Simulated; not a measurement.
Mn3S2

```xyz
15
Lattice="3.3568 0.0000 0.0000 -1.6784 2.9071 0.0000 0.0000 0.0000 23.5360" Properties=species:S:1:pos:R:3 pbc="T T T"
Mn    0.0000    0.0000    0.0000
Mn    1.6784    0.9690    7.8453
Mn    0.0000    1.9381   15.6907
Mn    0.0000    0.0000    4.8849
Mn    1.6784    0.9690   12.7302
Mn    0.0000    1.9381   20.5754
Mn    1.6784    0.9690    2.9606
Mn    0.0000    1.9381   10.8059
Mn    0.0000    0.0000   18.6511
S     0.0000    1.9381    1.5576
S     0.0000    0.0000    9.4029
S     1.6784    0.9690   17.2481
S     0.0000    1.9381    6.2879
S     0.0000    0.0000   14.1331
S     1.6784    0.9690   21.9784
```

Space group R-3m; started from the tetradymite_166 prototype, which need not be the ambient phase; spin-polarised.

Level of theory: DFT PBE, scalar-relativistic, plane waves, PAW.

The density is the valence pseudo-density of a PAW calculation; it isn't the true density close to the nuclei.

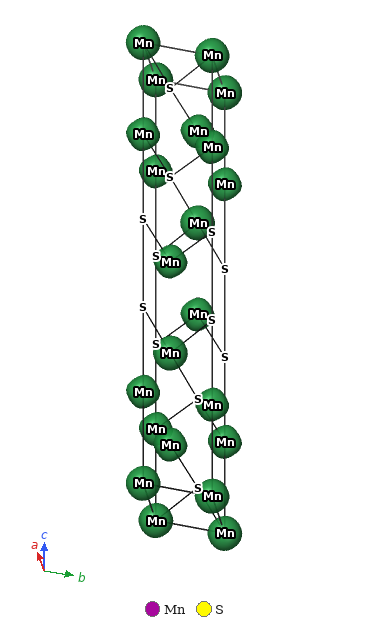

Figure 1. Isosurface of the spin density (up minus down) at +0.4 e/Å³ (green), seen at an oblique angle. Sticks mark near contacts.

**Which atoms carry the moments, and with what signs?**

The largest spin moments sit on Mn: +3.8 μB (×3) and +3.1 μB (×6) in one cell of 15 atoms, with smaller moments on S (up to +0.06 μB): parallel main moments (a ferromagnetic arrangement) in this solution. The cell of the calculation (5 atoms) carries 10.9 μB of net spin moment.

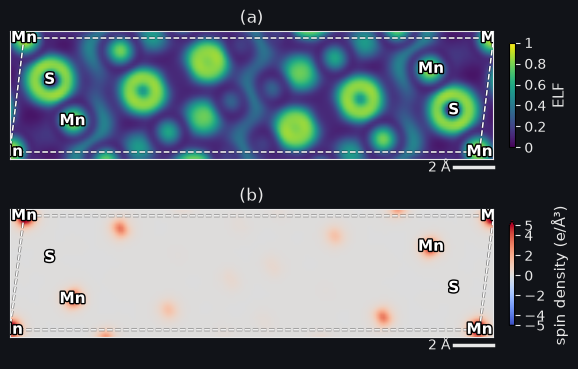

Figure 2. (a) ELF; (b) spin density on the (111) plane of the conventional cell.

**Describe what can be read from this map.**

- Atoms in the plane: Mn and S.
- Atoms just off the plane (Mn, 0.3 Å away and S, 0.4 Å away) can leave unmarked features too.
- Mn–S (2.39 Å): the ELF peaks at about 0.85 in the valence shell of S, 0.8 Å from its nucleus, and is about 0.45 at the midpoint.
- Mn–S (2.49 Å): the ELF peaks at about 0.85 in the valence shell of S, 0.8 Å from its nucleus, and is about 0.40 at the midpoint.
- The features right at Mn lie inside the PAW spheres, where the map follows smoothed inner orbitals and isn't to be read closely.

**Does the calculation give a band gap?**

It has no gap at the Fermi level in this calculation; for some compounds with open d or f shells that is a failure of the functional, or of the magnetic order tried, and not a property.

Time and hardware: the PBE cell relaxation behind this (5 atoms in its input) took 8.6 min of wall time on one thread of Arm Neoverse V2, with a peak memory of 1.1 GiB. Command: `dft run input.yaml --threads 1 --pin off --max-ram 2560MiB --backend cpu --events-out ev --progress --plain --runs-dir out`. The host was shared with other jobs. The program was a development build.
